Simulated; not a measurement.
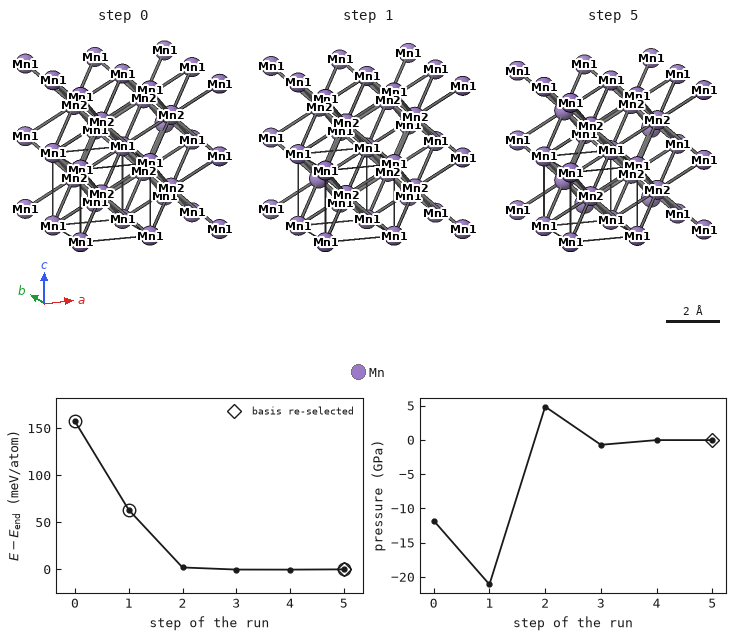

Frames of a relaxation of a crystal of Mn (a generated structure, set up in Im-3m), marked on the history of the run. Style: ball-and-stick. Shown: the cell of the calculation, repeated 2 × 2 × 2 with one cell outlined, slightly off an axis.

Phase: bcc.

All numbers below come from DFT, PBEsol, plane waves (420 eV) with PAW, scalar-relativistic. Set-up: plane-wave cutoff 420 eV; k-point mesh 11 × 11 × 11; occupations fermi dirac; smearing width 0.05 eV; collinear spin; cell and atoms relaxed; force threshold 0.01 eV/Å; at most 60 steps.

**What happens along the run?**

Over 4 accepted moves (5 points after the start) the energy falls by 157 meV per atom. All forces vanish by symmetry, so only the cell relaxes. Pressure: −11.78 GPa at the start and −0.02 GPa at the end. At 1 point the geometry stayed and the basis and grid were re-selected for the new cell (energy shift of 0.3 meV per atom at most each time). The atoms keep their places relative to the cell (all moves are under 0.005 Å). Cell: a = b = c 2.864 → 2.749 Å (−4.0 %). Volume −11.6 %. Among the contacts that change: Mn1–Mn1 2.864 → 2.749 Å, Mn1–Mn2 2.481 → 2.381 Å. The space group stays Im-3m (No. 229). The program noted that a PAW file was made for another functional than the run's, and that the starting moments weren't kept. The run took of the order of 19 core-seconds on a shared host. Energy changes below include the shifts from bases selected anew. From step 0 to 1: volume −4.0 %, energy −94.0 meV per atom. From step 1 to 5: volume −7.9 %, energy −63.2 meV per atom.
